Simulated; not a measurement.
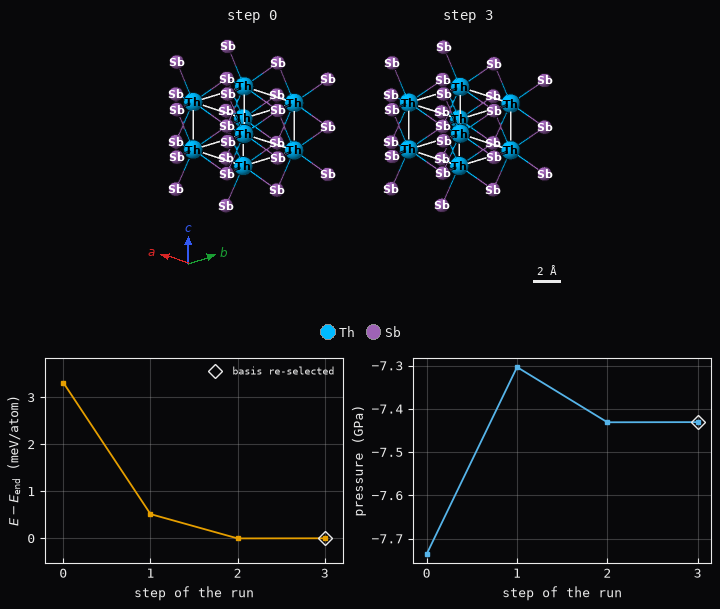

First and last geometry of a relaxation of a crystal of ThSb (built on the WC type) (coarse preliminary run), with the history of the run. A ball-and-stick model of the cell of the calculation, seen from a free direction.

These are results of DFT PBEsol, scalar-relativistic, plane waves, PAW, not measurements. Settings: plane-wave cutoff 420 eV; k-point mesh 6 × 6 × 4; occupations gaussian; smearing width 0.05 eV; no spin polarisation; cell relaxed at fixed volume; force threshold 0.04 eV/Å; at most 40 steps.

### What do the curves and the structures tell?

It converged. Over 2 accepted moves (3 points after the start) the energy falls by 3.3 meV per atom. All forces vanish by symmetry, so only the cell relaxes. The pressure goes from −7.74 to −7.43 GPa. The SCF was repeated once at an unchanged geometry on a basis and grid sized afresh for the cell, which shifted the energy by less than 0.05 meV per atom at most. No atom moves by more than 0.005 Å relative to the cell. The drawn cell changes at constant volume: a = b 4.380 → 4.417 Å (+0.9 %), c 4.274 → 4.202 Å (−1.7 %). Near-neighbour distances that change, for instance: Sb–Th 3.311 → 3.304 Å. The space group stays P-6m2 (No. 187). The run took about 25 core-seconds on a shared host.
